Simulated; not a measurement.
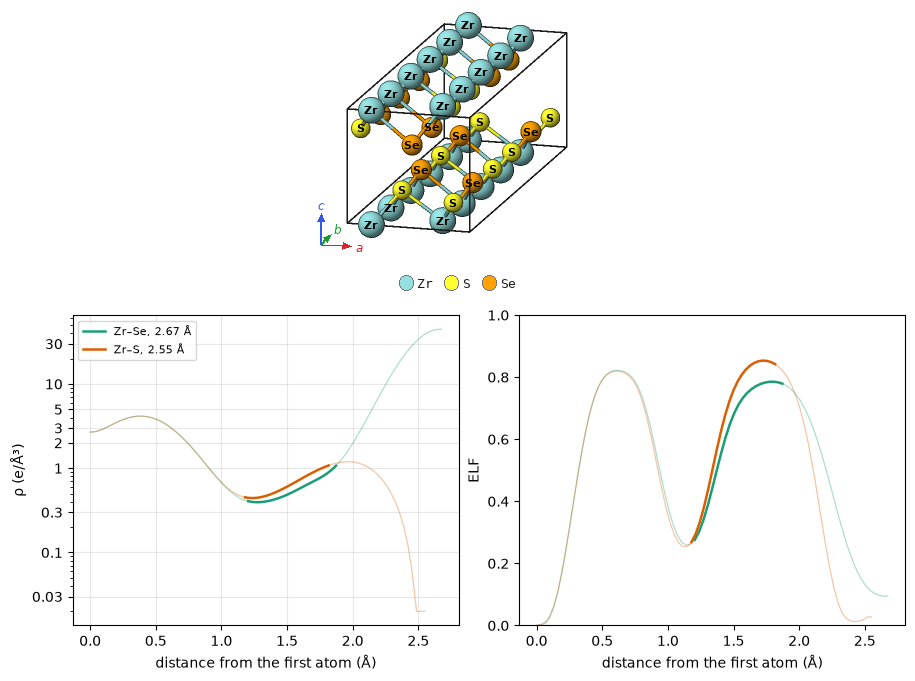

ZrSeS. Valence pseudo-density and ELF along straight lines between neighbouring atoms. Thin, pale parts lie inside the atomic spheres. The structure is drawn too.

Space group Cm; a generated structure, not necessarily the stable one.

All numbers below come from DFT PBE+D3(BJ), scalar-relativistic, plane waves, PAW.

Core electrons are frozen (PAW), and the valence fields are smoothed inside the atomic spheres.

**What can be read from the curves?**

Zr–Se (2.67 Å): the density is about 0.4 e/Å³ at the midpoint; the ELF is about 0.45 at the midpoint.
Zr–S (2.55 Å): the density is about 0.45 e/Å³ at the midpoint; the ELF peaks at about 0.85 in the valence shell of S, 0.8 Å from its nucleus, and is about 0.40 at the midpoint.

Timing: the PBE+D3(BJ) cell relaxation behind this (15 atoms in its input) took 11 min of wall time on 4 threads of Intel Xeon at 2.5 GHz (Skylake/Cascade Lake), with a peak memory of 2.1 GiB. The host was shared with other jobs. The program was a development build.
